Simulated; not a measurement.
**Run report: Si₄₈C₄₈, single-point calculation (part 2 of 2)**

Si₄₈C₄₈ (96 atoms in the cell); DFT, r2SCAN, PAW, plane waves; cutoff 500 eV, 1×1×1 k-mesh, Fermi–Dirac smearing of 0.01 eV. The structure was built on a prototype by a generator.

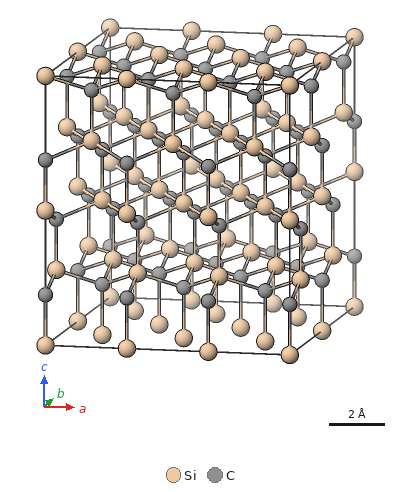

**Figure 1.** The structure as given in the input (ball-and-stick view of the cell of the calculation, seen slightly off an axis).

## Output, continued
```
--- Forces (eV/Å), atoms counted from 1 ---
  atom   1  Si     0.00000000    -0.05479788     0.05568346
  atom   2  Si    -0.00000000    -0.05479788     0.05568346
  atom   3  Si    -0.00000000    -0.05479788     0.05568346
  atom   4  Si    -0.00000000    -0.05479788     0.05568346
  atom   5  Si    -0.00000000    -0.05479788     0.05568346
  atom   6  Si    -0.00000000    -0.05479788     0.05568346
  atom   7  Si    -0.00000000    -0.05479788     0.05568346
  atom   8  Si    -0.00000000    -0.05479788     0.05568346
  atom   9  Si    -0.00000000    -0.05479788     0.05568346
  atom  10  Si     0.00000000    -0.05479788     0.05568346
  atom  11  Si    -0.00000000    -0.05479788     0.05568346
  atom  12  Si     0.00000000    -0.05479788     0.05568346
  atom  13  Si     0.00000000     0.03736450    -0.09997028
  atom  14  Si     0.00000000     0.03736450    -0.09997028
  atom  15  Si     0.00000000     0.03736450    -0.09997028
  atom  16  Si     0.00000000     0.03736450    -0.09997028
  atom  17  Si     0.00000000     0.03736450    -0.09997028
  atom  18  Si     0.00000000     0.03736450    -0.09997028
  atom  19  Si     0.00000000     0.03736450    -0.09997028
  atom  20  Si     0.00000000     0.03736450    -0.09997028
  atom  21  Si     0.00000000     0.03736450    -0.09997028
  atom  22  Si     0.00000000     0.03736450    -0.09997028
  atom  23  Si     0.00000000     0.03736450    -0.09997028
  atom  24  Si     0.00000000     0.03736450    -0.09997028
  atom  25  Si    -0.00000000    -0.03736450    -0.09997028
  atom  26  Si    -0.00000000    -0.03736450    -0.09997028
  atom  27  Si    -0.00000000    -0.03736450    -0.09997028
  atom  28  Si    -0.00000000    -0.03736450    -0.09997028
  atom  29  Si    -0.00000000    -0.03736450    -0.09997028
  atom  30  Si    -0.00000000    -0.03736450    -0.09997028
  atom  31  Si    -0.00000000    -0.03736450    -0.09997028
  atom  32  Si    -0.00000000    -0.03736450    -0.09997028
  atom  33  Si    -0.00000000    -0.03736450    -0.09997028
  atom  34  Si    -0.00000000    -0.03736450    -0.09997028
  atom  35  Si     0.00000000    -0.03736450    -0.09997028
  atom  36  Si    -0.00000000    -0.03736450    -0.09997028
  atom  37  Si     0.00000000     0.05479788     0.05568346
  atom  38  Si    -0.00000000     0.05479788     0.05568346
  atom  39  Si    -0.00000000     0.05479788     0.05568346
  atom  40  Si    -0.00000000     0.05479788     0.05568346
  atom  41  Si     0.00000000     0.05479788     0.05568346
  atom  42  Si     0.00000000     0.05479788     0.05568346
  atom  43  Si     0.00000000     0.05479788     0.05568346
  atom  44  Si    -0.00000000     0.05479788     0.05568346
  atom  45  Si     0.00000000     0.05479788     0.05568346
  atom  46  Si     0.00000000     0.05479788     0.05568346
  atom  47  Si     0.00000000     0.05479788     0.05568346
  atom  48  Si     0.00000000     0.05479788     0.05568346
  atom  49  C     -0.00000000    -0.03846340    -0.02986621
  atom  50  C     -0.00000000    -0.03846340    -0.02986621
  atom  51  C     -0.00000000    -0.03846340    -0.02986621
  atom  52  C     -0.00000000    -0.03846340    -0.02986621
  atom  53  C     -0.00000000    -0.03846340    -0.02986621
  atom  54  C     -0.00000000    -0.03846340    -0.02986621
  atom  55  C     -0.00000000    -0.03846340    -0.02986621
  atom  56  C     -0.00000000    -0.03846340    -0.02986621
  atom  57  C      0.00000000    -0.03846340    -0.02986621
  atom  58  C     -0.00000000    -0.03846340    -0.02986621
  atom  59  C      0.00000000    -0.03846340    -0.02986621
  atom  60  C      0.00000000    -0.03846340    -0.02986621
  atom  61  C     -0.00000000     0.03846340    -0.02986621
  atom  62  C     -0.00000000     0.03846340    -0.02986621
  atom  63  C      0.00000000     0.03846340    -0.02986621
  atom  64  C      0.00000000     0.03846340    -0.02986621
  atom  65  C      0.00000000     0.03846340    -0.02986621
  atom  66  C      0.00000000     0.03846340    -0.02986621
  atom  67  C     -0.00000000     0.03846340    -0.02986621
  atom  68  C     -0.00000000     0.03846340    -0.02986621
  atom  69  C      0.00000000     0.03846340    -0.02986621
  atom  70  C      0.00000000     0.03846340    -0.02986621
  atom  71  C      0.00000000     0.03846340    -0.02986621
  atom  72  C      0.00000000     0.03846340    -0.02986621
  atom  73  C     -0.00000000     0.08941350     0.07416243
  atom  74  C      0.00000000     0.08941350     0.07416243
  atom  75  C     -0.00000000     0.08941350     0.07416243
  atom  76  C     -0.00000000     0.08941350     0.07416243
  atom  77  C     -0.00000000     0.08941350     0.07416243
  atom  78  C     -0.00000000     0.08941350     0.07416243
  atom  79  C     -0.00000000     0.08941350     0.07416243
  atom  80  C     -0.00000000     0.08941350     0.07416243
  atom  81  C     -0.00000000     0.08941350     0.07416243
  atom  82  C     -0.00000000     0.08941350     0.07416243
  atom  83  C      0.00000000     0.08941350     0.07416243
  atom  84  C     -0.00000000     0.08941350     0.07416243
  atom  85  C      0.00000000    -0.08941350     0.07416243
  atom  86  C      0.00000000    -0.08941350     0.07416243
  atom  87  C     -0.00000000    -0.08941350     0.07416243
  atom  88  C     -0.00000000    -0.08941350     0.07416243
  atom  89  C      0.00000000    -0.08941350     0.07416243
  atom  90  C      0.00000000    -0.08941350     0.07416243
  atom  91  C      0.00000000    -0.08941350     0.07416243
  atom  92  C      0.00000000    -0.08941350     0.07416243
  atom  93  C      0.00000000    -0.08941350     0.07416243
  atom  94  C     -0.00000000    -0.08941350     0.07416243
  atom  95  C      0.00000000    -0.08941350     0.07416243
  atom  96  C      0.00000000    -0.08941350     0.07416243
  max |Σ_I F_I| component: 2.26e-4 eV/Å
--- Band table (eV) ---
  k-point 0: bands = ["-6.8077", "-5.7038", "-5.7038", "-5.5839", "-5.5556", "-5.3485", "-5.3485", "-4.5315", "-4.5315", "-4.4943", ... 78 levels left out ..., "3.9535", "4.0308", "4.0308", "4.0308", "4.0308", "4.0379", "4.0379", "4.2329", "4.2329", "4.3263", "4.3263", "4.3970", "4.6894", "4.6894", "4.9039", "4.9288", "4.9288", "4.9299", "4.9299", "4.9380", "5.2273", "5.3432", "5.3432", "5.3463", "5.3463", "5.7758", "5.7758", "5.7758", "5.7758",
      "5.9389", "5.9389", "6.0269", "6.0269", "6.0269", "6.0269", "6.0346", "6.0346", "6.0488", "6.2907", "6.2907", "6.4876", "6.4876", "6.4892", "6.4892", "6.4897", "6.4897", "6.4937", "6.4937", "6.5551", "6.5551", "6.5551", "6.5551", "6.7700", "6.7700", "6.8287", "6.8287", "6.8287", "6.8287", "6.8881", "6.8881", "6.8940", "6.8940", "6.9639", "6.9755", "7.1507", "7.1707", "7.1707", "7.1707", "7.1707",
      "7.2978", "7.2978", "7.7191", "7.7191", "7.7244", "7.7244", "7.7525", "7.7525", "7.8214", "7.8459", "7.8459", "7.8459", "7.8459", "7.8503", "7.8503", "8.0260", "8.0260", "8.0260", "8.0260", "8.2102", "8.2225", "8.2796", "8.5045", "8.5045", "8.6136", "8.6136", "8.6939", "8.7067", "8.8475", "8.8595", "8.8840", "8.8840", "9.4223", "9.4588", "9.4713", "12.0571", "12.2230", "12.9522", "12.9522", "12.9522",
      "12.9522", "13.2146", "13.2146", "13.2146", "13.2146", "13.7125", "13.7125", "13.8731", "13.8731", "13.8744", "13.8744", "14.1776", "14.2315", "14.2315", "14.6400", "14.6400", "14.7241", "14.8197", "14.8197", "14.8197", "14.8197", "14.8627", "14.8627", "15.0553", "15.0553", "15.1092", "15.1545", "15.1545", "15.2595", "15.2595", "15.2943", "15.3783", "15.3783", "15.3783", "15.3783", "15.5631", "15.5631", "15.5638", "15.5638", "15.7007",
      "15.7383", "15.7597", "15.7597", "15.7597", "15.7597", "16.1386", "16.1386", "16.3225", "16.3495", "16.3495", "16.3563", "16.6934", "16.6934", "16.6934", "16.6934", "16.7571", "16.7571", "16.9506", "16.9581", "16.9673", "16.9770", "17.1409", "17.2598", "17.2598", "17.2598", "17.2598", "17.4104", "17.4104", "17.4172", "17.4737", "17.4737", "17.6723", "17.7207", "17.7207", "17.7608", "17.7608", "17.7982", "17.7982", "17.8190", "17.8190",
      "17.8505", "17.8505", "18.0612", "18.0807", "18.1061", "18.1061", "18.1061", "18.1061", "18.2375", "18.2375", "18.3575"]
--- Löwdin populations: 96 sites ---
  site symbol       q [e]
     0     Si      2.8715
     1     Si      2.8715
     2     Si      2.8715
     3     Si      2.8715
     4     Si      2.8715
     5     Si      2.8715
     6     Si      2.8715
     7     Si      2.8715
     8     Si      2.8715
     9     Si      2.8715
    10     Si      2.8715
    11     Si      2.8715
    12     Si      2.8906
    13     Si      2.8906
    14     Si      2.8906
    15     Si      2.8906
    16     Si      2.8906
    17     Si      2.8906
    18     Si      2.8906
    19     Si      2.8906
    20     Si      2.8906
    21     Si      2.8906
    22     Si      2.8906
    23     Si      2.8906
    24     Si      2.8906
    25     Si      2.8906
    26     Si      2.8906
    27     Si      2.8906
    28     Si      2.8906
    29     Si      2.8906
    30     Si      2.8906
    31     Si      2.8906
    32     Si      2.8906
    33     Si      2.8906
    34     Si      2.8906
    35     Si      2.8906
    36     Si      2.8715
    37     Si      2.8715
    38     Si      2.8715
    39     Si      2.8715
    40     Si      2.8715
    41     Si      2.8715
    42     Si      2.8715
    43     Si      2.8715
    44     Si      2.8715
    45     Si      2.8715
    46     Si      2.8715
    47     Si      2.8715
    48      C      5.0299
    49      C      5.0299
    50      C      5.0299
    51      C      5.0299
    52      C      5.0299
    53      C      5.0299
    54      C      5.0299
    55      C      5.0299
    56      C      5.0299
    57      C      5.0299
    58      C      5.0299
    59      C      5.0299
    60      C      5.0299
    61      C      5.0299
    62      C      5.0299
    63      C      5.0299
    64      C      5.0299
    65      C      5.0299
    66      C      5.0299
    67      C      5.0299
    68      C      5.0299
    69      C      5.0299
    70      C      5.0299
    71      C      5.0299
    72      C      5.0406
    73      C      5.0406
    74      C      5.0406
    75      C      5.0406
    76      C      5.0406
    77      C      5.0406
    78      C      5.0406
    79      C      5.0406
    80      C      5.0406
    81      C      5.0406
    82      C      5.0406
    83      C      5.0406
    84      C      5.0406
    85      C      5.0406
    86      C      5.0406
    87      C      5.0406
    88      C      5.0406
    89      C      5.0406
    90      C      5.0406
    91      C      5.0406
    92      C      5.0406
    93      C      5.0406
    94      C      5.0406
    95      C      5.0406
  spilling = 0.010467 (of n_electrons = 384.000000)
```

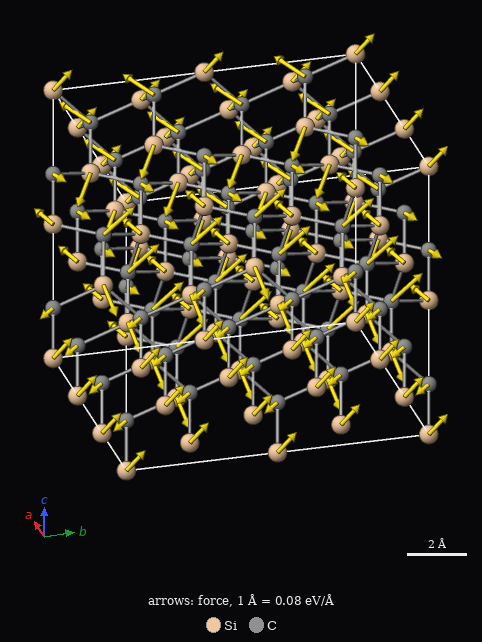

**Figure 2.** Forces on the atoms as yellow arrows (ball-and-stick view of the cell of the calculation, seen at an oblique angle). The largest act on C73, C74, C75, C76, C77, C78 and 18 more (0.12 eV/Å); Si13, Si14, Si15, Si16, Si17, Si18 and 18 more (0.11 eV/Å); Si1, Si2, Si3, Si4, Si5, Si6 and 18 more (0.08 eV/Å); C49, C50, C51, C52, C53, C54 and 18 more (0.05 eV/Å). Atoms are counted from 1 in the order of the input and aren't labelled in the picture. 

## Key numbers

```tsv
quantity	value
outcome	converged
space group (tolerance 0.01 Å)	P6₃mc (186)
electrons treated	384
free energy	−42780.0426 eV
Fermi energy	10.765 eV
largest force (length of the vector)	0.116 eV/Å
wall time	18 s (CPU time 1.9 min)
peak memory	3.5 GiB
```

## Notes

Warnings of the run: the structure was made exactly symmetric. The k-point mesh may be coarse for a cell of this size, so the results may not be converged.
